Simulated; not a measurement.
Se

```
Se
1.0
    -0.10934   -0.00401   -3.48589
     0.02795   -4.22960   -0.00573
    -3.69660   -2.08985    0.00246
Se
3
Direct
  0.16191 0.15931 0.16891
  0.49956 0.49769 0.50014
  0.83809 0.84069 0.83109
```

Space group P1; built by placing these elements on a known structure type; computed pressure about 8 GPa in this cell.

Level of theory: DFT, PAW plane waves, LDA.

### Predict the valence pseudo-density and electron localisation function between the atoms.

Se–Se (2.67 Å): ρ at the midpoint is about 0.38 e/Å³; the ELF is about 0.50 at the midpoint.
Se–Se (2.71 Å): ρ is about 0.36 e/Å³ halfway; the ELF is about 0.45 at the midpoint.
Se–Se (2.77 Å): ρ at the midpoint is about 0.32 e/Å³; the ELF is about 0.45 at the midpoint.

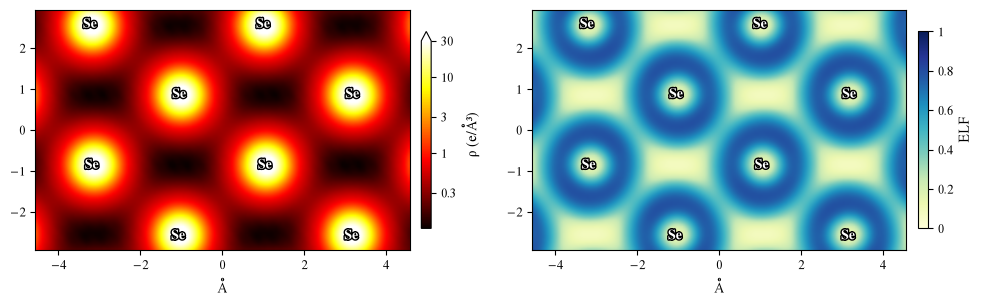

Computed valence pseudo-density and electron localisation function on the (101̄) plane of the standardised cell, in this order. 

The density is the valence pseudo-density of a PAW calculation; it isn't the true density close to the nuclei.

Timing: the run behind this (3 atoms in its input) took 54 s of wall time on 2 threads (processor not recorded). Command: `dft run input.yaml --threads 2 --pin off --max-ram 3584MiB --backend cpu --events-out ev --progress --plain --runs-dir out`. The program was a development build.
